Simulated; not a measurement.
# Calculations on LaNi$_{2}$P$_{2}$

### Relaxation

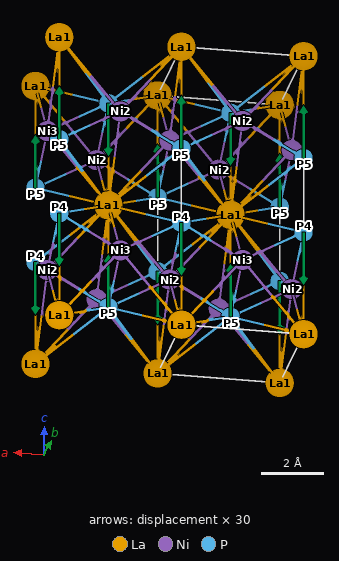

This is a relaxation of crystalline LaNi2P2 (built on the ThCr2Si2 type). The starting structure is drawn; green arrows show the displacements (the part carried along by the change of the cell is left out), magnified 30 times.

Style: ball-and-stick. Shown: the conventional cell (2 times the calculation's cell), repeated 2 × 1 × 1 with one cell outlined, from a free direction. Lengths and directions refer to the drawn axes.

Case: volume × 1.040.

These are results of DFT PBE, scalar-relativistic, plane waves, PAW, not measurements. Set-up: plane-wave cutoff 420 eV; k-point mesh 10 × 10 × 10; occupations gaussian; smearing width 0.05 eV; collinear spin; cell relaxed at fixed volume; force threshold 0.01 eV/Å; at most 40 steps.

Describe the change and its energy.

Answer. Over 4 accepted moves (6 points after the start) the energy falls by 4.4 meV per atom. The largest force component goes from 0.11 to 0.0043 eV/Å. Pressure: −4.37 GPa at the start and −1.59 GPa at the end. The line search rejected the trial step at point 3 of the run, counted from 0. At 1 point the geometry stayed and the basis and grid were re-selected for the new cell (energy shift of less than 0.05 meV per atom at most each time). The largest moves relative to the cell, 0.064 Å, are those of P4 and P5. P4 goes along −c. La and Ni stay in place. The drawn cell changes at constant volume: a = b 4.049 → 3.967 Å (−2.0 %), c 9.862 → 10.271 Å (+4.1 %). Near-neighbour distances that change, for instance: La1–P4 3.619 → 3.705 Å, La1–Ni2 3.190 → 3.245 Å, Ni2–P4 2.330 → 2.286 Å. The space group stays I4/mmm (No. 139). The program noted that the starting moments weren't kept.

### Relaxation

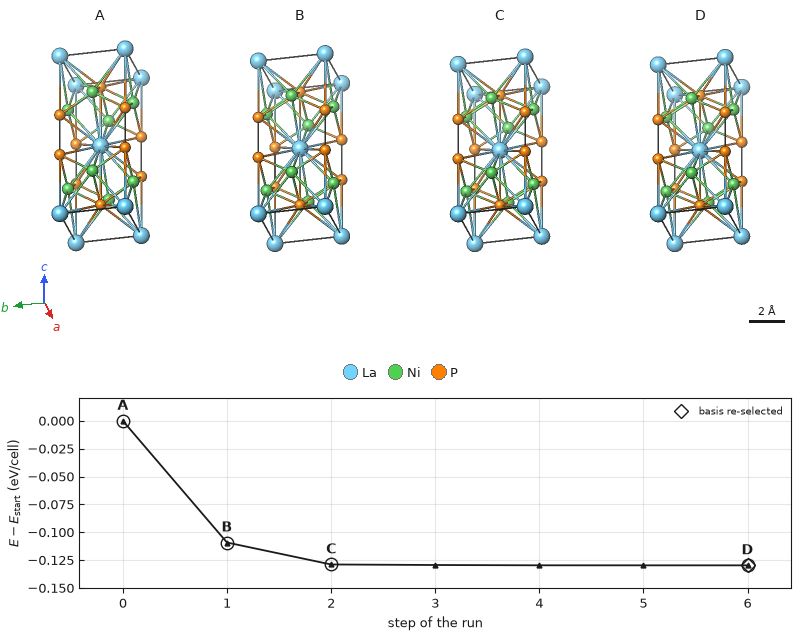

Frames of a relaxation of solid LaNi$_{2}$P$_{2}$ (built on the ThCr2Si2 type), marked on the history of the run. The picture is a ball-and-stick view of the conventional cell (2 times the calculation's cell), seen from a free direction. Lengths and directions refer to the drawn axes.

All numbers below come from DFT PBE, scalar-relativistic, plane waves, PAW. Set-up: plane-wave cutoff 420 eV; k-point mesh 10 × 10 × 10; occupations gaussian; smearing width 0.05 eV; collinear spin; cell and atoms relaxed; force threshold 0.01 eV/Å; at most 60 steps.

Describe the path.

Answer. The largest moves relative to the cell, 0.052 Å, are those of P atoms. La and Ni stay in place. The drawn cell changes as follows: a = b 3.907 → 4.007 Å (+2.6 %), c 10.232 → 9.680 Å (−5.4 %); the volume changes by −0.5 %. Among the contacts that change: La–P 3.827 → 3.568 Å, La–Ni 3.219 → 3.142 Å, La–P 3.049 → 3.106 Å, Ni–P 2.329 → 2.309 Å. The space group stays I4/mmm (No. 139). The energy falls by 0.130 eV per cell of the calculation in 5 accepted moves (6 points after the start). Largest force component: 0.8 eV/Å at the start, 0.00016 eV/Å at the end. The pressure goes from −0.12 to 0.01 GPa. The SCF was repeated once at an unchanged geometry on a basis and grid sized afresh for the cell, which shifted the energy by less than 0.05 meV per cell of the calculation at most. The program noted that the starting moments weren't kept. The run took 89 s on 4 threads of Arm Neoverse V2 (shared host), peak memory 0.74 GiB. Energy changes below include the shifts from bases selected anew. From step 0 to 1: P atoms move most (0.05 Å), volume +1.5 %, energy −0.109 eV per cell of the calculation. From step 1 to 2: volume −1.6 %, energy −19.7 meV per cell of the calculation. From step 2 to 6: volume −0.3 %, energy −0.8 meV per cell of the calculation.

```csv
step,"E − E(0), meV/atom","largest force component, eV/Å","pressure, GPa","volume, Å³/atom",note
0,0.00,0.8004,-0.12,15.620,
1,-21.83,0.2309,-2.18,15.851,
2,-25.77,0.0545,-0.22,15.598,
3,-25.87,0.0430,0.02,15.560,
4,-25.92,0.0114,0.09,15.538,
5,-25.93,0.0001,0.00,15.545,
6,-25.93,0.0002,0.01,15.545,"same geometry, new basis"
```

### A change

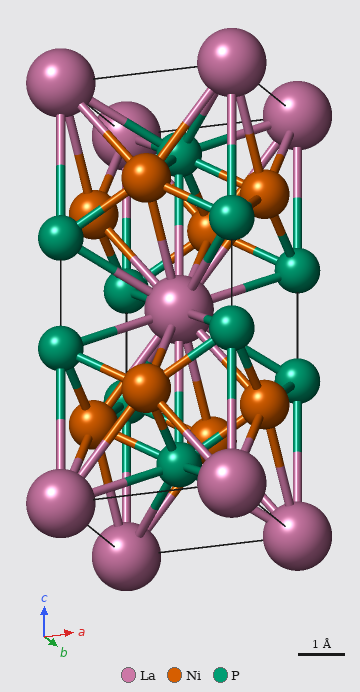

Reference structure: a crystal of LaNi2P2 (built on the ThCr2Si2 type). A ball-and-stick model of the conventional cell (2 times the calculation's cell), seen from a free direction. Lengths and directions refer to the drawn axes.

Computed with an electronic-structure code, DFT PBE, scalar-relativistic, plane waves, PAW. (plane-wave cutoff 420 eV; k-point mesh 10 × 10 × 10; occupations gaussian; smearing width 0.05 eV; collinear spin)

Now this is done to it. The cell is strained by +1.0 % along a and none across it (volume +1.0 %), the atoms keeping their fractional coordinates. No relaxation follows.

Input
```yaml
crystal:
  lattice:
    - [-2.0237486007, 2.0037114858, 4.8399222653]
    - [2.0237486007, -2.0037114858, 4.8399222653]
    - [2.0237486007, 2.0037114858, -4.8399222653]
  atoms:
    - { symbol: La, position: [0.0, 0.0, 0.0] }
    - { symbol: Ni, position: [0.75, 0.25, 0.5], spin: 0.05 }
    - { symbol: Ni, position: [0.25, 0.75, 0.5], spin: 0.05 }
    - { symbol: P, position: [0.3686022242, 0.3686022242, 0.0] }
    - { symbol: P, position: [0.6313977758, 0.6313977758, 0.0] }
basis:
  ecutwfc: 420
  ecutrho_ratio: 4
kpoints:
  mp_grid: { grid: [10, 10, 10] }
hamiltonian:
  xc: pbe
scf:
  occupations: { method: gaussian, width: 0.05 }
output:
  forces: true
  stress: true
  eigenvalues: true
  populations: true
magnetization:
  spin_polarized: true
```

Run as
```bash
dft run input.yaml --threads 4 --pin off --max-ram 8192MiB --backend cpu --events-out ev --progress --plain --runs-dir out
```

Question: What does the calculation give for the changed structure?

Answer: Some distances before and after: Ni–P 2.309 → 2.309 to 2.327 Å, La–P 3.106 → 3.119 Å, La–Ni 3.142 → 3.142 to 3.155 Å. The space group (tolerance 0.01 Å) goes from I4/mmm (No. 139) to Immm (No. 71). The energy rises by 1.2 meV per atom. The pressure goes from 0.0 to −1.4 GPa. The principal stresses (compression positive) are −0.7 GPa along b, −1.0 GPa along c, −2.4 GPa along a. The largest forces, 0.042 eV/Å, act on P4 and P5.
